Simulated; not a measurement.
SiGe (space group Pmma, No. 51): the end point of a relaxation with DFT, PBE, plane waves, PAW; the starting structure was generated, so it need not be a known form of this composition.

```xyz
4
Lattice="3.9620 0.0000 0.0000 0.0000 3.9688 0.0000 0.0000 0.0000 5.5881" Properties=species:S:1:pos:R:3 pbc="T T T"
Si    2.9715    0.0000    4.9227
Si    0.9905    0.0000    0.6654
Ge    0.9905    1.9844    2.0594
Ge    2.9715    1.9844    3.5287
```

Bonds are taken as Ge–Ge below 2.8 Å, Ge–Si below 2.7 Å and Si–Si below 2.7 Å. Simplification: prune 0- and 1-connected atoms, fold 2-connected ones into links.

Derive the underlying net.

The result is a uninodal 4-connected, three-periodic net: Si and Ge are 4-connected nodes. It is the dia net, known from diamond, zinc blende and cristobalite. It is a single net, without interpenetration.

```csv
node,links,point symbol,coordination sequence
Si and Ge,4,6⁶,4 12 24 42
```

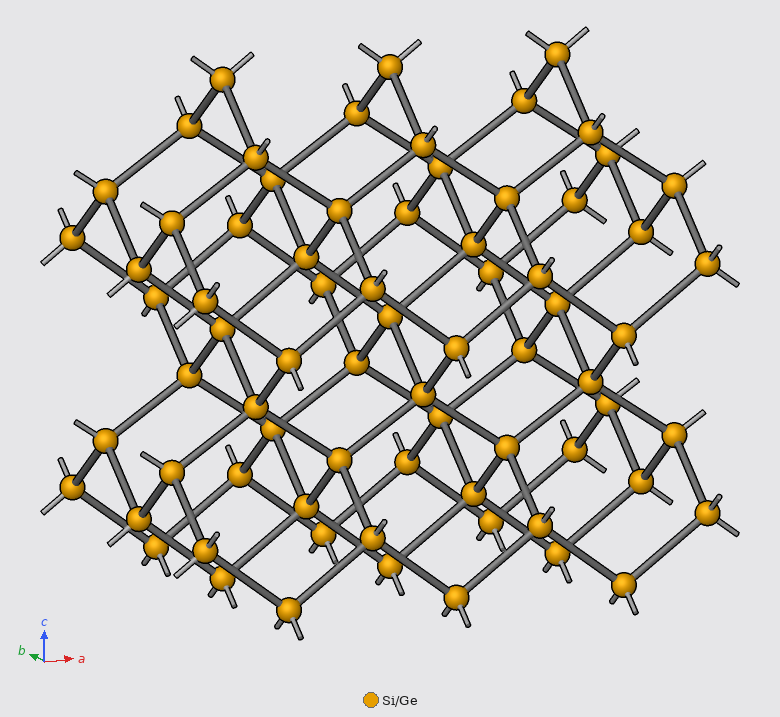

Nodes are coloured by topological kind. Edges to nodes outside the piece are drawn as stubs.

Cost: the PBE relaxation behind this (4 atoms in its input) took 35 s of wall time on 2 threads of Arm Neoverse N1, with a peak memory of 0.43 GiB. Launch command: `dft run input.yaml --threads 2 --pin off --max-ram 2211MiB --backend cpu --events-out ev --progress --plain --runs-dir out`. The host was shared, and the program was a development build.
